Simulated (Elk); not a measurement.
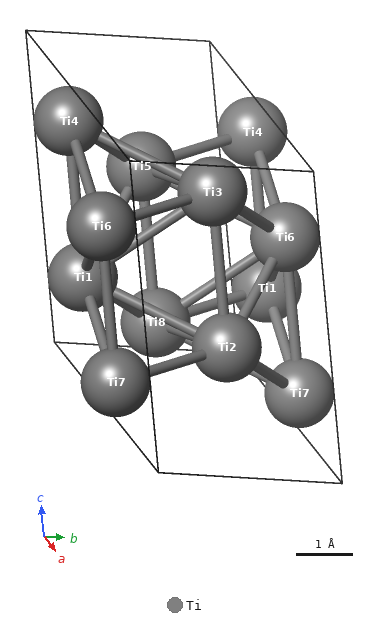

*The structure as given in the input (ball-and-stick view of the reduced cell, seen at an oblique angle; atoms are numbered from 1 in the order of the input). An atom can appear more than once, as a periodic image.*

Near neighbours in the periodic cell (some may lie outside the picture): Ti has 12 Ti at 2.90 to 2.92 Å.

## Single-point calculation, with input and output: Ti

- system: Ti (8 atoms in the cell)
- method: DFT, LDA (Perdew-Wang), all-electron APW+lo, core hole, Dirac cores, scalar-relativistic bands, no spin polarisation (Elk 11.2.3 (patched build))

The structure was built on a prototype by a generator; it need not be a known phase. It belongs to a series of runs on one base structure; here: hole of 1 electron in 2p1/2 of atom 1 (Ti).

### Standard output
```
┌─────────────────────────────────┐
│ Elk code version 11.2.3 started │
└─────────────────────────────────┘

┌──────────────────┐
│ Current task : 0 │
└──────────────────┘

Info(findsymcrys): atomic basis shift (lattice) :
  0.4166666700E-01  0.7083333330       0.000000000
See GEOMETRY.OUT for new atomic positions

┌──────────────────┐
│ Elk code stopped │
└──────────────────┘
```

### INFO.OUT (set-up, first and last loops)
```
┌─────────────────────────┐
│ Elk code version 11.2.3 │
└─────────────────────────┘

All units are atomic (Hartree, Bohr, etc.)

┌─────────────────────────────────────────────────┐
│ Ground-state run starting from atomic densities │
└─────────────────────────────────────────────────┘

Lattice vectors :
  -8.266272105       4.772534425       8.927573873
   8.266272105      -4.772534425       8.927573873
   2.755424035       4.772534425      -8.927573873

Reciprocal lattice vectors :
  0.1039776467E-16  0.6582650587      0.3518976934
  0.5700742633      0.3291325294      0.3518976934
  0.5700742633      0.9873975881      0.7046444398E-17

Unit cell volume      :    939.2062016
Brillouin zone volume :   0.2641062346

Muffin-tin inner radius fraction :   0.1000000000E-01

Nuclei treated as point charges

Species : 1 (Ti_h1)
 parameters loaded from : Ti_h1.in
 name : titanium
 nuclear charge    :   -22.00000000
 electronic charge :    22.00000000
 atomic mass :    87256.20317
 muffin-tin radius :    2.600000000
 number of radial points in muffin-tin :    749
 inner part over the whole radius :   0.9767884305E-02
 number on inner part of muffin-tin    :    533
 approximate nuclear radius :   0.6805665174E-04
 number of mesh points to nuclear radius :    257
 atomic positions (lattice), magnetic fields (Cartesian) :
  1 :   0.00000000  0.00000000  0.00000000    0.00000000  0.00000000  0.00000000

Species : 2 (Ti)
 parameters loaded from : Ti.in
 name : titanium
 nuclear charge    :   -22.00000000
 electronic charge :    22.00000000
 atomic mass :    87256.20317
 muffin-tin radius :    2.600000000
 number of radial points in muffin-tin :    749
 inner part over the whole radius :   0.9767884305E-02
 number on inner part of muffin-tin    :    533
 approximate nuclear radius :   0.6805665174E-04
 number of mesh points to nuclear radius :    257
 atomic positions (lattice), magnetic fields (Cartesian) :
  1 :   0.50000000  0.50000000  0.00000000    0.00000000  0.00000000  0.00000000
  2 :   0.50000000  0.00000000  0.50000000    0.00000000  0.00000000  0.00000000
  3 :   0.00000000  0.50000000  0.50000000    0.00000000  0.00000000  0.00000000
  4 :   0.58333333  0.91666667  0.00000000    0.00000000  0.00000000  0.00000000
  5 :   0.08333333  0.41666667  0.00000000    0.00000000  0.00000000  0.00000000
  6 :   0.08333333  0.91666667  0.50000000    0.00000000  0.00000000  0.00000000
  7 :   0.58333333  0.41666667  0.50000000    0.00000000  0.00000000  0.00000000

Total number of atoms per unit cell :    8
Total muffin-tin volume :    588.9774131
 ratio of muffin-tin to unit cell volume :   0.6271012820

Spin treatment :
 spin-unpolarised

Number of Bravais lattice symmetries :    8
Number of crystal symmetries         :    4
Crystal has no inversion symmetry
Complex Hermitian eigensolver will be used

k-point grid :      9     9     9
k-point offset :    0.000000000       0.000000000       0.000000000
k-point set is reduced with full crystal symmetry group
Total number of k-points :      225

Muffin-tin radius times maximum |G+k| :    7.000000000
 using average radius
Maximum |G+k| for APW functions       :    2.692307692
Maximum (1/2)|G+k|²                   :    3.624260355
Maximum |G| for potential and density :    12.00000000
Constant for pseudocharge density :    8
 order of it for each species :   15  15
 order of it for pair densities of each species (exact exchange by exxq0 0: 15) :   10  10
Radial integration step length :    4

G-vector grid sizes :     50    50    42
Number of G-vectors :    27371

Maximum angular momentum used for
 APW functions            :    8
 outer part of muffin-tin :    6
 inner part of muffin-tin :    3

Total nuclear charge    :   -176.0000000
Total core charge       :    79.00000000
Total valence charge    :    97.00000000
Total excess charge     :    0.000000000
Total electronic charge :    176.0000000

Effective Wigner radius, rₛ :    1.084059762

Number of empty states         :     40
Total number of valence states :     89
Total number of core states    :     80

Third-order local-orbitals added for an l without core states : T
Total number of local-orbitals :    144

Exchange-correlation functional :      3     0     0
 Perdew-Wang/Ceperley-Alder, Phys. Rev. B 45, 13244 (1992)
 gradient requirement :    0
 local density approximation (LDA)

Smearing type :    3
 Fermi-Dirac
Smearing width :   0.3000000000E-02
Effective electronic temperature (K) :    947.3250744

Mixing type :    3
 Broyden mixing, J. Phys. A: Math. Gen. 17, L317 (1984)

Kohn-Sham potential initialised from atomic data

┌──────────────────────────────┐
│ Self-consistent loop started │
└──────────────────────────────┘

┌─────────────────┐
│ Loop number : 1 │
└─────────────────┘

Energies :
 Fermi                       :     0.18246217282413
 sum of occupied eigenvalues :     -3987.4119277913
 electron kinetic            :      6849.0432962409
 core electron kinetic       :      6293.1481906262
 Coulomb                     :     -13328.173149106
 Coulomb potential           :     -10417.302863644
 nuclear-nuclear             :     -1141.9103370396
 electron-nuclear            :     -13997.026128879
 Hartree                     :      1810.7633168132
 Madelung                    :     -8119.5217172838
 xc potential                :     -419.15236038806
 exchange                    :     -305.99884996050
 correlation                 :     -14.376716118983
 electron entropic           :    -0.86818582939235E-02
 total energy                :     -6799.5141008028

Charges :
 core                        :    79.00000000
 valence                     :    97.00000000
 interstitial                :    9.852731190
 muffin-tins (core leakage)
  species : 1 (Ti_h1)
   atom 1                    :    22.29794745     ( -0.6959350323E-06)
  species : 2 (Ti)
   atom 1                    :    20.59583514     ( -0.7732169909E-06)
   atom 2                    :    20.53339921     ( -0.7732170655E-06)
   atom 3                    :    20.53339921     ( -0.7732170655E-06)
   atom 4                    :    20.56672966     ( -0.7732167777E-06)
   atom 5                    :    20.56672966     ( -0.7732167777E-06)
   atom 6                    :    20.52661424     ( -0.7732165948E-06)
   atom 7                    :    20.52661424     ( -0.7732165948E-06)
 total in muffin-tins        :    166.1472688
 total calculated charge     :    175.9987152
 total charge                :    176.0000000
 error                       :   0.1284816530E-02

┌─────────────────┐
│ Loop number : 2 │
└─────────────────┘

Energies :
 Fermi                       :     0.18348018513032
 sum of occupied eigenvalues :     -3987.4465927618
 electron kinetic            :      6849.3663099034
 core electron kinetic       :      6293.7706215123
 Coulomb                     :     -13328.096043316
 Coulomb potential           :     -10417.953258458
 nuclear-nuclear             :     -1141.9103370396
 electron-nuclear            :     -13996.210475174
 Hartree                     :      1810.0247688974
 Madelung                    :     -8119.1194140866
 xc potential                :     -418.85964420674
 exchange                    :     -305.95228284649
 correlation                 :     -14.374941688847
 electron entropic           :    -0.86747863582780E-02
 total energy                :     -6799.0656327342

Charges :
 core                        :    79.00000000
 valence                     :    97.00000000
 interstitial                :    9.881372778
 muffin-tins (core leakage)
  species : 1 (Ti_h1)
   atom 1                    :    22.01873485     ( -0.6959350110E-06)
  species : 2 (Ti)
   atom 1                    :    20.62153784     ( -0.7732169127E-06)
   atom 2                    :    20.57110694     ( -0.7732173799E-06)
   atom 3                    :    20.57110694     ( -0.7732173799E-06)
   atom 4                    :    20.60554606     ( -0.7732168079E-06)
   atom 5                    :    20.60554606     ( -0.7732168079E-06)
   atom 6                    :    20.56252427     ( -0.7732162661E-06)
   atom 7                    :    20.56252427     ( -0.7732162661E-06)
 total in muffin-tins        :    166.1186272
 total calculated charge     :    175.9987130
 total charge                :    176.0000000
 error                       :   0.1286990926E-02

RMS change in Kohn-Sham potential (target) :   0.2070680578     (  0.1000000000E-05)
Absolute change in total energy (target)   :   0.4484680686     (  0.1000000000E-04)

[... loops left out ...]

┌──────────────────┐
│ Loop number : 34 │
└──────────────────┘

Energies :
 Fermi                       :     0.25070918521628
 sum of occupied eigenvalues :     -3980.7287197161
 electron kinetic            :      6858.9530146100
 core electron kinetic       :      6293.5193659091
 Coulomb                     :     -13336.948220094
 Coulomb potential           :     -10414.775473186
 nuclear-nuclear             :     -1141.9103370396
 electron-nuclear            :     -14017.423993985
 Hartree                     :      1822.3861109315
 Madelung                    :     -8129.5604835006
 xc potential                :     -424.90626114028
 exchange                    :     -306.75948207436
 correlation                 :     -14.403623043870
 electron entropic           :    -0.99801763456800E-02
 total energy                :     -6799.1682907782

Charges :
 core                        :    79.00000000
 valence                     :    97.00000000
 interstitial                :    9.307946026
 muffin-tins (core leakage)
  species : 1 (Ti_h1)
   atom 1                    :    21.04123221     ( -0.6959359755E-06)
  species : 2 (Ti)
   atom 1                    :    20.80709671     ( -0.7732199219E-06)
   atom 2                    :    20.80436662     ( -0.7732200604E-06)
   atom 3                    :    20.80436662     ( -0.7732200604E-06)
   atom 4                    :    20.81506373     ( -0.7732200107E-06)
   atom 5                    :    20.81506373     ( -0.7732200107E-06)
   atom 6                    :    20.80243218     ( -0.7732193854E-06)
   atom 7                    :    20.80243218     ( -0.7732193854E-06)
 total in muffin-tins        :    166.6920540
 total calculated charge     :    175.9985561
 total charge                :    176.0000000
 error                       :   0.1443945663E-02

RMS change in Kohn-Sham potential (target) :   0.5251711997E-06 (  0.1000000000E-05)
Absolute change in total energy (target)   :   0.3259053301E-05 (  0.1000000000E-04)

Convergence targets achieved

┌──────────────────┐
│ Loop number : 35 │
└──────────────────┘

Energies :
 Fermi                       :     0.25070921409408
 sum of occupied eigenvalues :     -3980.7287151982
 electron kinetic            :      6858.9530126821
 core electron kinetic       :      6293.5193663438
 Coulomb                     :     -13336.948217172
 Coulomb potential           :     -10414.775475352
 nuclear-nuclear             :     -1141.9103370396
 electron-nuclear            :     -14017.423985949
 Hartree                     :      1822.3861058161
 Madelung                    :     -8129.5604794959
 xc potential                :     -424.90625252804
 exchange                    :     -306.75948170983
 correlation                 :     -14.403623030536
 electron entropic           :    -0.99801742460732E-02
 total energy                :     -6799.1682894045

Charges :
 core                        :    79.00000000
 valence                     :    97.00000000
 interstitial                :    9.307946271
 muffin-tins (core leakage)
  species : 1 (Ti_h1)
   atom 1                    :    21.04123026     ( -0.6959356842E-06)
  species : 2 (Ti)
   atom 1                    :    20.80710001     ( -0.7732193410E-06)
   atom 2                    :    20.80436648     ( -0.7732199112E-06)
   atom 3                    :    20.80436648     ( -0.7732199112E-06)
   atom 4                    :    20.81506089     ( -0.7732194316E-06)
   atom 5                    :    20.81506089     ( -0.7732194316E-06)
   atom 6                    :    20.80243436     ( -0.7732197602E-06)
   atom 7                    :    20.80243436     ( -0.7732197602E-06)
 total in muffin-tins        :    166.6920537
 total calculated charge     :    175.9985561
 total charge                :    176.0000000
 error                       :   0.1443945676E-02

┌──────────────────────────────┐
│ Self-consistent loop stopped │
└──────────────────────────────┘

Wrote STATE.OUT
```

### File EVALCORE.OUT
```
Species :    1 (Ti_h1), atom :    1
 n =  1, l =  0, k =  1 :   -180.0679301
 n =  2, l =  0, k =  1 :   -20.29824035
 n =  2, l =  1, k =  1 :   -17.24265757
 n =  2, l =  1, k =  2 :   -17.02083223

Species :    2 (Ti), atom :    1
 n =  1, l =  0, k =  1 :   -177.9540103
 n =  2, l =  0, k =  1 :   -19.20318518
 n =  2, l =  1, k =  1 :   -15.98169554
 n =  2, l =  1, k =  2 :   -15.77015114

Species :    2 (Ti), atom :    2
 n =  1, l =  0, k =  1 :   -177.9547874
 n =  2, l =  0, k =  1 :   -19.20407050
 n =  2, l =  1, k =  1 :   -15.98256824
 n =  2, l =  1, k =  2 :   -15.77102466

Species :    2 (Ti), atom :    3
 n =  1, l =  0, k =  1 :   -177.9547874
 n =  2, l =  0, k =  1 :   -19.20407050
 n =  2, l =  1, k =  1 :   -15.98256824
 n =  2, l =  1, k =  2 :   -15.77102466

Species :    2 (Ti), atom :    4
 n =  1, l =  0, k =  1 :   -177.9540790
 n =  2, l =  0, k =  1 :   -19.20335381
 n =  2, l =  1, k =  1 :   -15.98185245
 n =  2, l =  1, k =  2 :   -15.77030895

Species :    2 (Ti), atom :    5
 n =  1, l =  0, k =  1 :   -177.9540790
 n =  2, l =  0, k =  1 :   -19.20335381
 n =  2, l =  1, k =  1 :   -15.98185245
 n =  2, l =  1, k =  2 :   -15.77030895

Species :    2 (Ti), atom :    6
 n =  1, l =  0, k =  1 :   -177.9551392
 n =  2, l =  0, k =  1 :   -19.20468239
 n =  2, l =  1, k =  1 :   -15.98315055
 n =  2, l =  1, k =  2 :   -15.77160881

Species :    2 (Ti), atom :    7
 n =  1, l =  0, k =  1 :   -177.9551392
 n =  2, l =  0, k =  1 :   -19.20468239
 n =  2, l =  1, k =  1 :   -15.98315055
 n =  2, l =  1, k =  2 :   -15.77160881
```

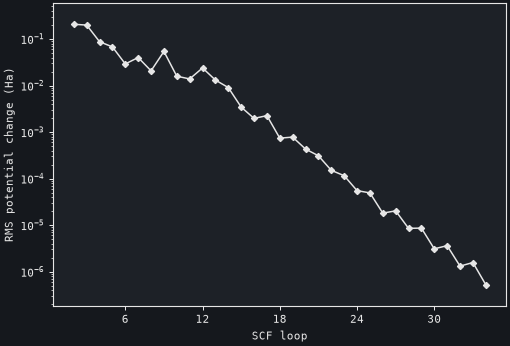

*Convergence of the self-consistent field: RMS potential change against the SCF loop.*

The residual comes down, with one marked jump up, by a factor of about 2.5, at step 9.

The run was set up as follows.

### Input file (elk.in)
```
tasks
  0

xctype
  3

rgkmax
  7.0

gmaxvr
  12.0

lmaxapw
  8

lmaxo
  6

lmaxi
  3

nrmtscf
  1.5

nempty
  5

epspot
  1e-06

epsengy
  1e-05

maxscl
  120

lradstp
  4

swidth
  0.003

sppath
  './'

avec
  -8.26627210483 4.77253442492 8.92757387322
  8.26627210483 -4.77253442492 8.92757387322
  2.75542403493 4.77253442492 -8.92757387322

atoms
  2
  'Ti_h1.in'
  1
  0.958333333000 0.291666667000 0.000000000000   0.000 0.000 0.000
  'Ti.in'
  7
  0.458333333000 0.791666667000 0.000000000000   0.000 0.000 0.000
  0.458333333000 0.291666667000 0.500000000000   0.000 0.000 0.000
  0.958333333000 0.791666667000 0.500000000000   0.000 0.000 0.000
  0.541666667000 0.208333333000 0.000000000000   0.000 0.000 0.000
  0.041666667000 0.708333333000 0.000000000000   0.000 0.000 0.000
  0.041666667000 0.208333333000 0.500000000000   0.000 0.000 0.000
  0.541666667000 0.708333333000 0.500000000000   0.000 0.000 0.000

ngridk
  9 9 9
```

### Species file Ti.in
```
 'Ti'                                       : spsymb
 'titanium'                                 : spname
  -22.0000                                  : spzn
   87256.20317                              : spmass
  0.426401E-06    2.6000    49.1981    500    : rminsp, rmt, rmaxsp, nrmt
   9                                        : nstsp
   1   0   1   2.00000  T                   : nsp, lsp, ksp, occsp, spcore
   2   0   1   2.00000  T
   2   1   1   2.00000  T
   2   1   2   4.00000  T
   3   0   1   2.00000  F
   3   1   1   2.00000  F
   3   1   2   4.00000  F
   3   2   2   2.00000  F
   4   0   1   2.00000  F
   1                                        : apword
    0.1500   0  F                           : apwe0, apwdm, apwve
   0                                        : nlx
   5                                        : nlorb
   0   2                                    : lorbl, lorbord
    0.1500   0  F                           : lorbe0, lorbdm, lorbve
    0.1500   1  F
   1   2                                    : lorbl, lorbord
    0.1500   0  F                           : lorbe0, lorbdm, lorbve
    0.1500   1  F
   2   2                                    : lorbl, lorbord
    0.1500   0  F                           : lorbe0, lorbdm, lorbve
    0.1500   1  F
   0   2                                    : lorbl, lorbord
    0.1500   0  F                           : lorbe0, lorbdm, lorbve
   -2.2872   0  T
   1   2                                    : lorbl, lorbord
    0.1500   0  F                           : lorbe0, lorbdm, lorbve
   -1.4164   0  T
```

Launched with:
```bash
OMP_NUM_THREADS=2 elk
```

### Summary

- outcome: converged
- space group (tolerance 0.01 Å): P6₃/mmc (194)
- total energy: −6799.168289 hartree
- Fermi energy: 0.250709 hartree
- hardware: 2 threads of Intel Xeon @ 2.90GHz (Ice Lake), 64 GiB of memory available, shared host
- wall time: 13 min (CPU time 25 min)
- peak memory: 0.29 GiB
